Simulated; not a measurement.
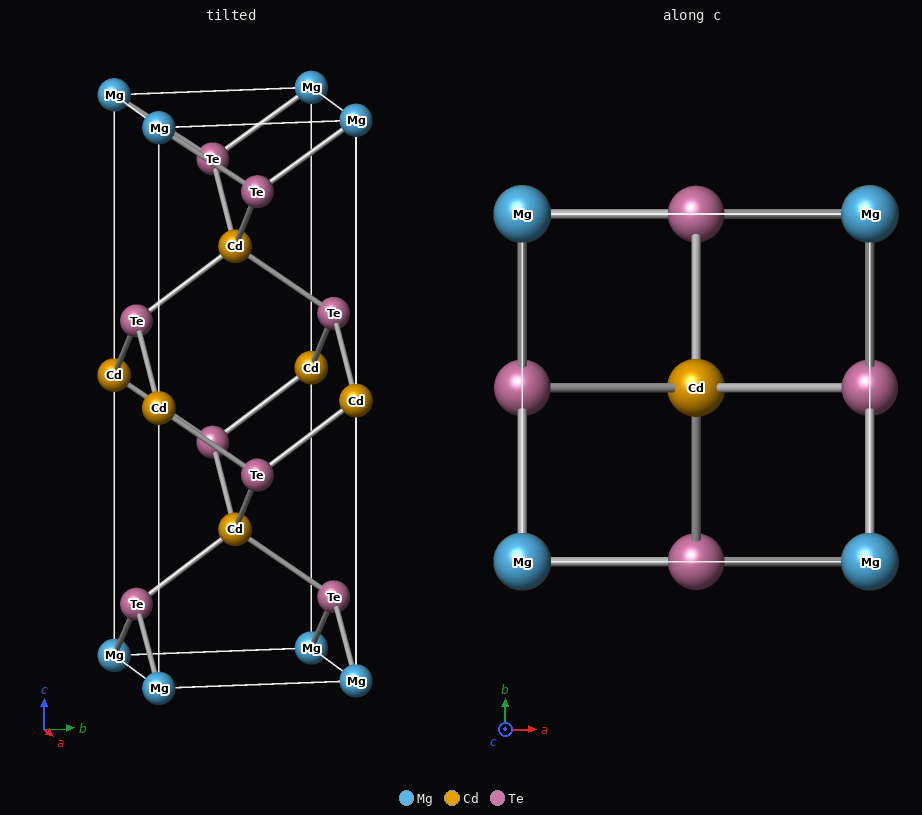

Structure drawing (ball-and-stick), viewed slightly off an axis and along the c axis. One conventional unit cell is framed, with atoms on its boundary repeated. Cell: a = 4.67 Å, b = 4.67 Å, c = 13.13 Å, α = 90.00°, β = 90.00°, γ = 90.00°.

Provenance: a structure type filled with these elements by a generator (whether the compound takes this form wasn't checked). Earlier steps of the study may have refined or changed the cell and positions. It was run through an electronic-structure code as a DFT input.

**What is this?**

The solid is MgCd$_{3}$Te$_{4}$. It belongs to space group P-4m2 (No. 115) and has a primitive tetragonal lattice. Atoms per cell: 8 (1 Mg, 3 Cd, 4 Te). The Mg atoms are each bonded to four Te in a tetrahedral arrangement at about 2.8 Å. Each Cd atom is coordinated by four Te in a tetrahedral arrangement at about 2.9 Å. Te takes two kinds of site: 2g with two Mg and two Cd in a tetrahedral arrangement (about 2.8 Å to Mg, 2.9 Å to Cd); 2g with four Cd in a tetrahedral arrangement at about 2.9 Å. The bonds build a three-dimensional framework.

The calculation used DFT PBE, scalar-relativistic, plane waves, PAW, with a 420 eV plane-wave basis, 6×6×2 k-mesh, Gaussian smearing of 0.02 eV, no spin polarisation.

**Predict the gap.**

A semiconductor at this level, with a gap of 0.96 eV, direct.

**What net charge does each kind of atom have (Bader)?**

Mg +1.53 e; Cd +0.53 e; Te -1.03 to -0.53 e.

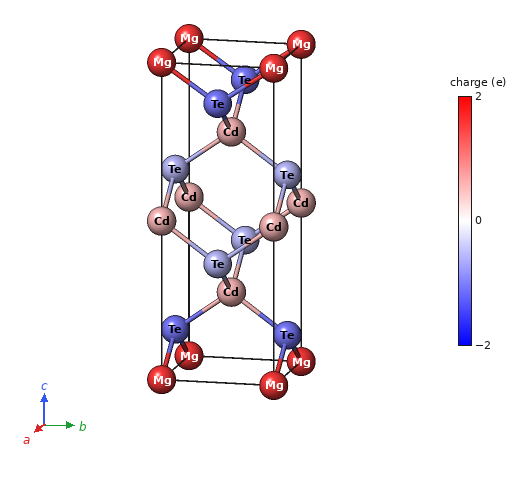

The atoms coloured by those charges. The run's cell of 8 atoms is drawn.

**Is the structure relaxed at this level of theory?**

Yes. All forces vanish to within 0.01 eV/Å. The pressure is 0.0 GPa, close to zero.

Run time: the PBE single point behind this (8 atoms in its input) needed 4.6 min on one thread of Intel Xeon Platinum 8375C (Ice Lake), with a peak memory of 1.7 GiB. Launch command: `dft run input.yaml --threads 1 --pin off --max-ram 2560MiB --backend cpu --events-out ev --progress --plain --runs-dir out`. The host was shared with other jobs. The program was a development build.
